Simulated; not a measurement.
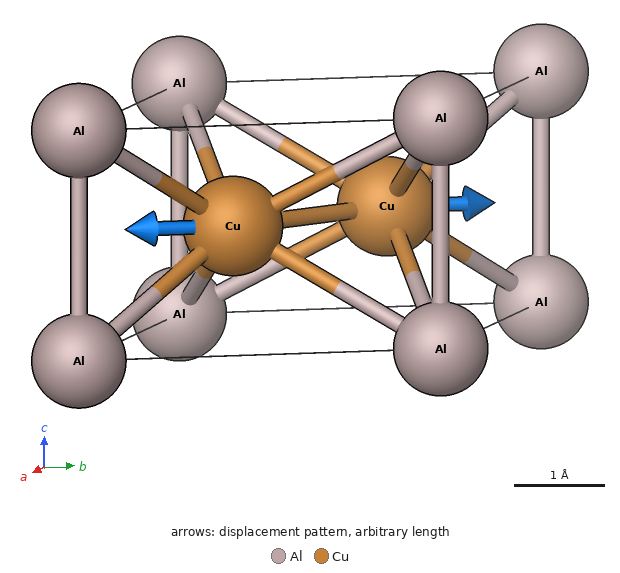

One vibrational mode of solid AlCu2 (a generated structure) at the zone centre. Displacements are drawn as blue arrows; their common scale and sign are arbitrary. Style: ball-and-stick. Shown: the cell of the calculation, slightly off an axis.

These are results of DFT PBE, scalar-relativistic, plane waves, PAW, not measurements. Settings: plane-wave cutoff 420 eV; k-point mesh 12 × 12 × 20; occupations fermi dirac; smearing width 0.15 eV; no spin polarisation.

The frequencies depend somewhat on the k-mesh and the smearing.

**What mode is this, and where does it lie in the spectrum?**

This is the E₂g mode (doubly degenerate; one member of the set is drawn) at 233 cm⁻¹, the highest optical level (1 lower level is imaginary, so the structure is unstable), Raman-active by symmetry. The Al atoms stay at rest; atoms of one kind move against one another, with no net shift of their sublattice.

Cost: the PBE phonon run behind this took 4.1 min of wall time on one thread of Arm Neoverse V2, with a peak memory of 1.5 GiB. The host was shared, so the time is rough. The program was a development build.
